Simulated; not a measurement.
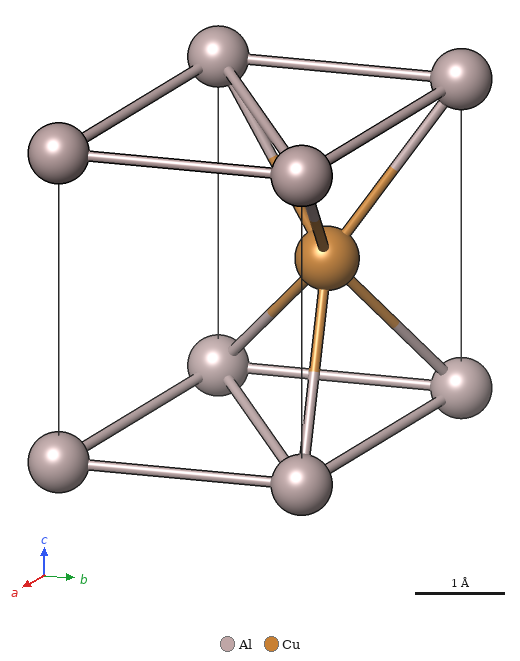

Phonons of solid AlCu (a generated structure), space group P-6m2 (No. 187), at the zone centre. Style: ball-and-stick. Shown: the cell of the calculation, from a free direction.

Method: DFT PBE, scalar-relativistic, plane waves, PAW. Settings: plane-wave cutoff 420 eV; k-point mesh 24 × 24 × 14; occupations fermi dirac; smearing width 0.15 eV; no spin polarisation.

The frequencies depend somewhat on the k-mesh and the smearing.

Q: Which optical modes does it have, at what frequencies, and is it stable there?

A: The calculation's cell holds 2 atoms, so there are 3 optical modes, in 2 levels. The optical modes span E′ + A₂″. No level is unstable.

```json
{"level": "1", "symmetry": "E′", "frequency (cm⁻¹)": "170", "activity": "infrared- and Raman-active"}
{"level": "2", "symmetry": "A₂″", "frequency (cm⁻¹)": "300", "activity": "infrared-active"}
```

In this calculation the crystal has no gap, so free carriers would screen its infrared response.

The displacement patterns (one member of each degenerate set):

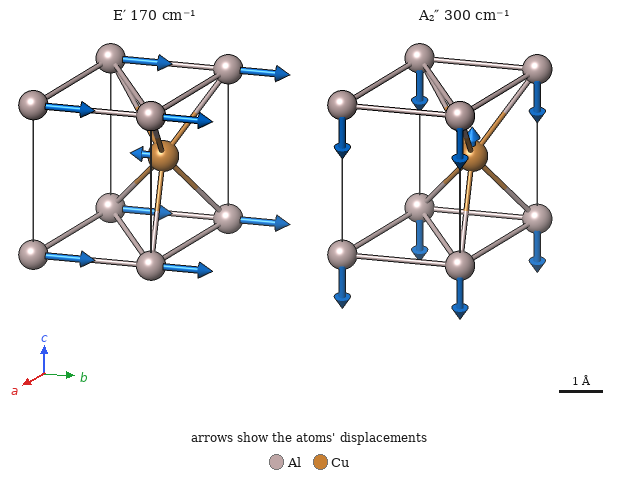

The PBE phonon run behind this took 3.2 min (wall time) on one thread of Arm Neoverse V2, with a peak memory of 1.7 GiB. Command: `dft run input.yaml --threads 1 --pin off --max-ram 3072MiB --backend cpu --events-out ev --progress --plain --runs-dir out`. The host was shared, so the time is rough. The program was a development build.
